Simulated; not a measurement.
**MgCd7Te8: density, localisation and related maps**

Input file:

```
crystal:
  lattice:
    - [-6.4830388094, 6.4830388094, 0.0]
    - [-6.4830388094, 0.0, 6.4830388094]
    - [0.0, 6.4830388094, 6.4830388094]
  atoms:
    - { symbol: Mg, position: [0.0, 0.0, 0.0] }
    - { symbol: Cd, position: [0.5004746976, -0.0004746976, -0.0004746976] }
    - { symbol: Cd, position: [-0.0004746976, 0.5004746976, -0.0004746976] }
    - { symbol: Cd, position: [-0.0004746976, -0.0004746976, 0.5004746976] }
    - { symbol: Cd, position: [0.5004746976, 0.5004746976, -0.0004746976] }
    - { symbol: Cd, position: [0.5004746976, -0.0004746976, 0.5004746976] }
    - { symbol: Cd, position: [-0.0004746976, 0.5004746976, 0.5004746976] }
    - { symbol: Cd, position: [0.5, 0.5, 0.5] }
    - { symbol: Te, position: [0.8757931509, 0.8757931509, 0.3726205473] }
    - { symbol: Te, position: [0.3749628377, 0.875111487, 0.3749628377] }
    - { symbol: Te, position: [0.875111487, 0.3749628377, 0.3749628377] }
    - { symbol: Te, position: [0.8757931509, 0.8757931509, 0.8757931509] }
    - { symbol: Te, position: [0.3749628377, 0.3749628377, 0.3749628377] }
    - { symbol: Te, position: [0.3726205473, 0.8757931509, 0.8757931509] }
    - { symbol: Te, position: [0.8757931509, 0.3726205473, 0.8757931509] }
    - { symbol: Te, position: [0.3749628377, 0.3749628377, 0.875111487] }
basis:
  ecutwfc: 420
kpoints:
  mp_grid: { grid: [4, 4, 4] }
  band_path: { path: [[0.0, 0.0, 0.0], [0.05, 0.0, 0.0]], npoints: 1 }
hamiltonian:
  xc: pbesol
scf:
  occupations: { method: gaussian, width: 0.02 }
  n_extra_bands: 22
output:
  eigenvalues: true
  write_density: true
  write_potential: true
  elf: true
  volumetric_format: npy
magnetization:
  noncollinear: true
  spin_orbit: true
```

Run with:

```sh
dft run input.yaml --threads 4 --pin off --max-ram 10240MiB --backend cpu --events-out ev --progress --plain --runs-dir out
```

Below, planes, directions and counts refer to the conventional cell (a = 12.97 Å, b = 12.97 Å, c = 12.97 Å, α = 90.00°, β = 90.00°, γ = 90.00°).

Space group F-43m; a generated structure, not necessarily the stable one.

All numbers below come from an electronic-structure code, DFT PBEsol, spin-orbit coupling, plane waves, PAW.

Core electrons are frozen (PAW), and the valence fields are smoothed inside the atomic spheres.

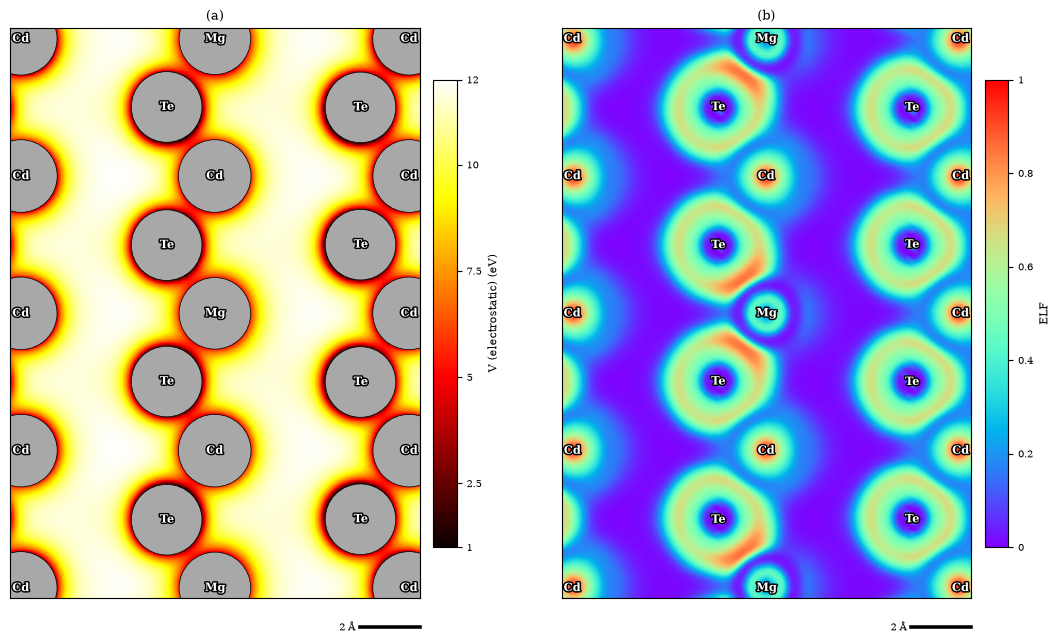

Figure 1. (a) electrostatic potential energy of an electron; (b) ELF on the (101) plane of the conventional cell. Grey discs cover the atomic cores in the potential map.

### Describe what can be read from this map.

- Atoms in the plane: Mg, Cd and Te.
- Mg–Te (2.79 Å): the ELF peaks at about 0.85 in the valence shell of Te, 1.4 Å from its nucleus, and is about 0.85 at the midpoint.
- Cd–Te (2.81 Å): the ELF is about 0.50 at the midpoint.
- The features right at Cd lie inside the PAW spheres, where the map follows smoothed inner orbitals and isn't to be read closely.
- Outside the cores the potential energy rises away from the atoms and is highest about 2.8 Å from the nearest atoms; its zero is arbitrary.

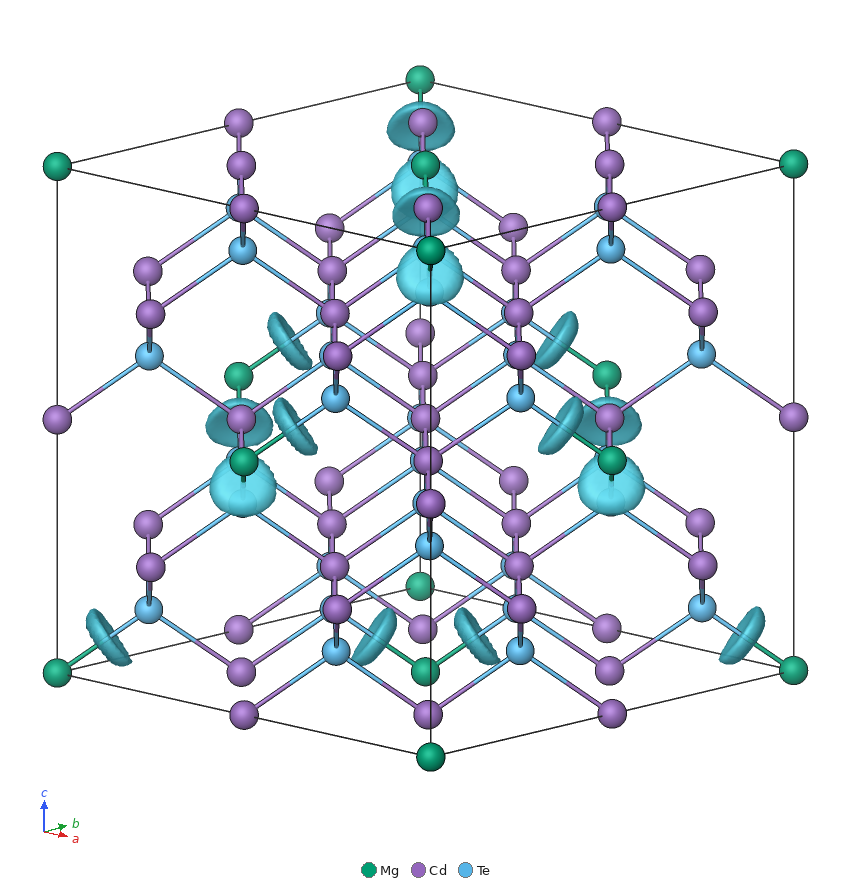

Figure 2. Isosurface of the electron localisation function at 0.75 (cyan), seen at an oblique angle. Only the valence region is drawn (cores and ρ < 0.01 e/Å³ removed). Sticks mark near contacts.

### Describe the localisation domains.

The ELF exceeds this value in 16 lobes of the valence shell of Te pointing towards Mg (polar bonds), counted in one cell of 64 atoms. Regions shared between cells count once.

### Metal or insulator at this level of theory?

It is gapped, with a Kohn–Sham gap of 0.56 eV at the computed k-points (the band edges may lie off the mesh, which would make the gap smaller).

The run behind this (16 atoms in its input) took 4.1 min of wall time on 4 threads of Intel Xeon Platinum 8488C (Sapphire Rapids), with a peak memory of 8.9 GiB. The host was shared, and the program was a development build.
